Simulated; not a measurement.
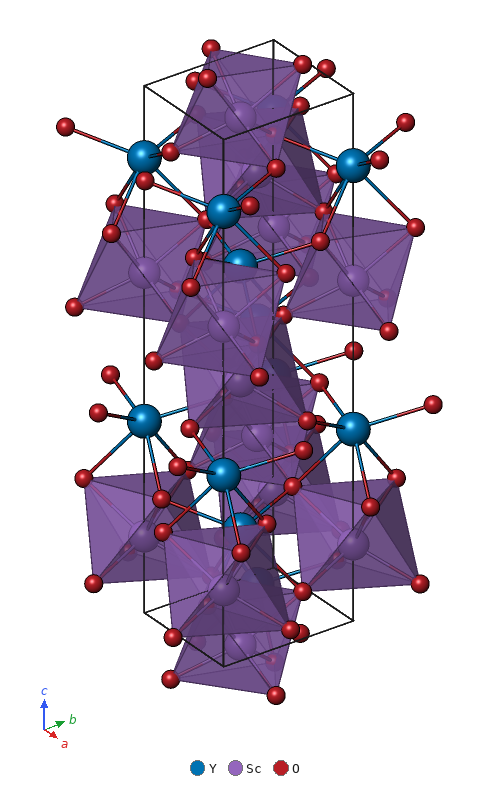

The structure above is drawn in polyhedral style and viewed slightly off an axis. Lines trace the edges of the conventional unit cell. Some neighbours outside the box are added. Cell: a = 5.59 Å, b = 5.59 Å, c = 14.53 Å, α = 90.00°, β = 90.00°, γ = 120.00°.

It goes back to a structure type filled with these elements by a generator (whether the compound takes this form wasn't checked). Earlier steps of the study may have refined or changed the cell and positions. It was run through an electronic-structure code as a DFT input.

Q: What is this?

A: The formula is YScO$_{3}$. It takes space group R3c (No. 161) on a rhombohedral (trigonal R) lattice. In the cell are 6 Y, 6 Sc, 18 O, which makes 6 formula units. The polyhedra are ScO6 octahedra; they share corners. Y bonds to six O at about 2.2 to 2.4 Å. The coordination shell of Sc holds six O in a distorted octahedral arrangement at about 2.1 to 2.2 Å. O bonds to two Y and two Sc (about 2.2 to 2.4 Å to Y, 2.1 to 2.2 Å to Sc). The bonds build a three-dimensional framework.

All computed values are from the program, DFT PBE, scalar-relativistic, plane waves, PAW. Settings: wavefunction cutoff 420 eV, k-points about 0.23 Å⁻¹ apart, Gaussian smearing of 0.02 eV, no spin polarisation.

Q: What does the calculation say: metal or gapped?

A: An insulator at this level, with a gap of 4.57 eV, indirect.

Q: Give the Bader charge of each element.

A: Y +2.16 e; Sc +2.01 e; O -1.39 e.

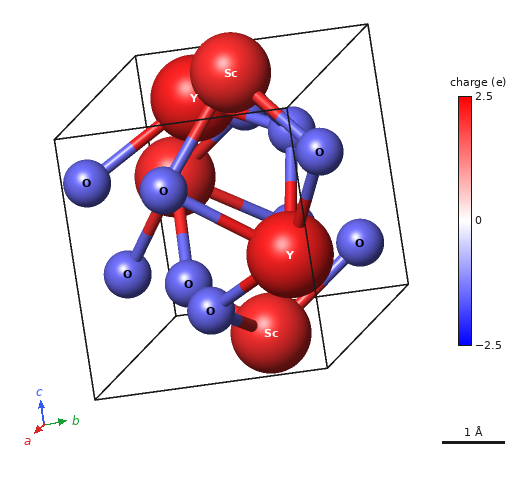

The atoms coloured by those charges. The run's cell of 10 atoms is drawn in a reduced setting, so axes and origin can differ from the first picture.

Q: Are forces and stress small enough to call this relaxed?

A: Yes. All forces vanish to within 0.01 eV/Å. The pressure is 0.0 GPa, close to zero.

The PBE single point behind this (10 atoms in its input) took 4.8 min (wall time) on one thread of AMD EPYC 7R43 (Zen 3), with a peak memory of 0.79 GiB. Launch command: `dft run input.yaml --threads 1 --pin off --max-ram 2560MiB --backend cpu --events-out ev --progress --plain --runs-dir out`. The host was shared, and the program was a development build.
